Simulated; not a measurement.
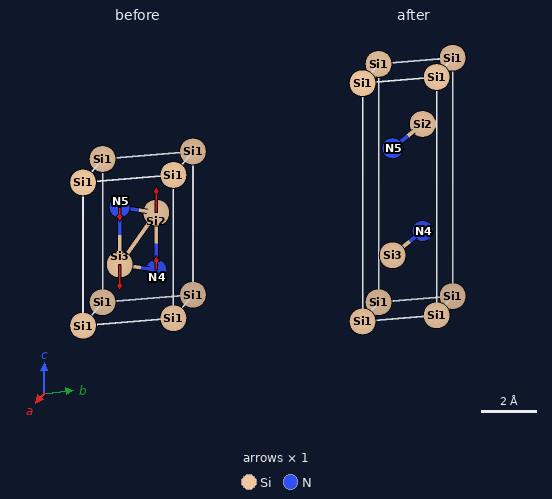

The structure of a crystal of Si3N2 (built on the A-type sesquioxide_164 type) (coarse preliminary run) before (left) and after (right) a relaxation, at one scale. The red arrows give the displacements (the part carried along by the change of the cell is left out), at their true length.

The picture is a ball-and-stick view of the cell of the calculation, seen slightly off an axis.

Case: anti-A-type sesquioxide type (P-3m1, No. 164).

Level of theory: DFT PBE, scalar-relativistic, plane waves, PAW.

Input
```yaml
crystal:
  lattice:
    - [3.4939161274, 0.0, 0.0]
    - [-1.7469580637, 3.025820125, 0.0]
    - [0.0, 0.0, 5.4359659546]
  atoms:
    - { symbol: Si, position: [0.0, 0.0, 0.0] }
    - { symbol: Si, position: [0.3333333333, 0.6666666667, 0.645] }
    - { symbol: Si, position: [0.6666666667, 0.3333333333, 0.355] }
    - { symbol: "N", position: [0.3333333333, 0.6666666667, 0.245] }
    - { symbol: "N", position: [0.6666666667, 0.3333333333, 0.755] }
basis:
  ecutwfc: 420
kpoints:
  mp_grid: { grid: [6, 6, 4] }
hamiltonian:
  xc: pbe
scf:
  occupations: { method: gaussian, width: 0.1 }
  lower_state_search: "off"
output:
  forces: true
  stress: true
  eigenvalues: true
relax:
  adjacent_minimum: "off"
  f_tol: 0.04
  max_steps: 70
  cell: { stress_tol: 0.4 }
```

Command:
```bash
dft run input.yaml --threads 1 --pin off --max-ram 2560MiB --backend cpu --events-out ev --progress --plain --runs-dir out
```

Describe what moved and what it gained.

Answer. The energy falls by 7.626 eV per cell of the calculation in 23 accepted moves (28 points after the start). Largest force component: 0.99 eV/Å at the start, 0.013 eV/Å at the end. The pressure goes from 11.91 to 0.04 GPa. The line search rejected the trial steps at points 12, 15 of the run, counted from 0. At 3 points the geometry stayed and the basis and grid were re-selected for the new cell (energy shift of 0.542 eV per cell of the calculation at most each time). The largest moves relative to the cell, 1.02 Å, are those of Si2 and Si3. Si2 goes along +c. Largest moves by element: Si 1.02 Å, N 0.58 Å. The volume changes by +11.7 %, with a = b 3.494 → 2.863 Å (−18.1 %), c 5.436 → 9.043 Å (+66.4 %). Near-neighbour distances that change, for instance: Si2–Si3 2.560 → 4.947 Å, Si2–N4 2.174 → 4.062 Å, Si1–N4 2.417 → 3.244 Å, Si1–Si1 3.494 → 2.863 Å. Near contacts open: Si2–N4 (2.17 → 4.06 Å), Si2–Si3 (2.56 → 4.95 Å), Si3–N5 (2.17 → 4.06 Å). Bond angles that change, for instance: Si3–N4–Si3 112.3° → 109.0°, N4–Si3–N4 112.3° → 109.0°. The space group stays P-3m1 (No. 164).

Timing: the PBE cell relaxation behind this (5 atoms in its input) took 46 s of wall time on one thread of Intel Xeon Platinum 8375C (Ice Lake), with a peak memory of 0.38 GiB. The host was shared, and the program was a development build.
